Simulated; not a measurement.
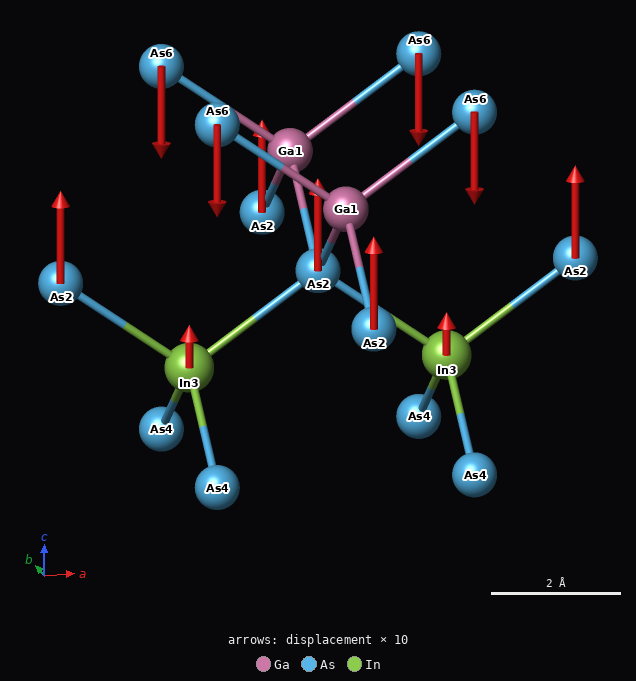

This is a relaxation of a crystal of In2GaAs3 (a generated structure, set up in I-4m2). The starting structure is drawn; red arrows show the displacements (the part carried along by the change of the cell is left out), magnified 10 times.

Style: ball-and-stick. Shown: the atoms within 4.2 Å of the atom that moves most (axes of the conventional cell (2 times the calculation's cell)), slightly off an axis. Lengths and directions refer to the drawn axes.

These are results of DFT, PBE, plane waves, PAW, not measurements.

Input
```yaml
crystal:
  lattice:
    - [-2.0479639408, 2.0479639408, 8.6887751411]
    - [2.0479639408, -2.0479639408, 8.6887751411]
    - [2.0479639408, 2.0479639408, -8.6887751411]
  atoms:
    - { symbol: Ga, position: [0.0, 0.0, 0.0] }
    - { symbol: As, position: [0.4166666667, 0.9166666667, 0.5] }
    - { symbol: In, position: [0.3333333333, 0.3333333333, 0.0] }
    - { symbol: As, position: [0.75, 0.25, 0.5] }
    - { symbol: In, position: [0.6666666667, 0.6666666667, 0.0] }
    - { symbol: As, position: [0.0833333333, 0.5833333333, 0.5] }
kpoints:
  mp_grid: { grid: [8, 8, 8] }
hamiltonian:
  xc: pbe
scf:
  occupations: { method: fermi_dirac, width: 0.02 }
relax:
  f_tol: 0.005
  cell: {}
```

Launched with:
```bash
dft run input.yaml --threads 4 --pin off --max-ram 6451MiB --backend cpu --events-out ev --progress --plain --runs-dir out
```

Question: Atoms of which element are displaced furthest, and by how much?

Answer: Arsenic: up to 0.15 Å, against 0.07 Å for indium.

Question: What did the optimiser do to the structure, and how much energy did it gain?

Answer: The largest moves relative to the cell, 0.15 Å, are those of As2 and As6. As2 goes along +c. Largest moves by element: As 0.15 Å, In 0.07 Å. Ga stays in place. The volume changes by +13.6 %, with a = b 4.096 → 4.266 Å (+4.2 %), c 17.378 → 18.192 Å (+4.7 %). Near-neighbour distances that change, for instance: As2–In3 2.508 → 2.664 Å, Ga1–As2 2.508 → 2.534 Å. Bond angles that change, for instance: Ga1–As2–Ga1 109.5° → 114.7°, As2–Ga1–As2 109.5° → 114.7°, As2–In3–As2 109.5° → 106.4°. The space group stays I-4m2 (No. 119). The energy falls by 122 meV per atom in 3 accepted moves (4 points after the start). Largest force component: 1.6 eV/Å at the start, 0.0029 eV/Å at the end. Pressure: 9.67 GPa at the start and −0.04 GPa at the end. At 1 point the geometry stayed and the basis and grid were re-selected for the new cell (energy shift of 0.8 meV per atom at most each time).

Cost: the PBE relaxation behind this (6 atoms in its input) took 48 s of wall time on 4 threads of Intel Xeon Platinum 8259CL (Skylake/Cascade Lake), with a peak memory of 0.8 GiB. The host was shared, so the time is rough. The program was a development build.
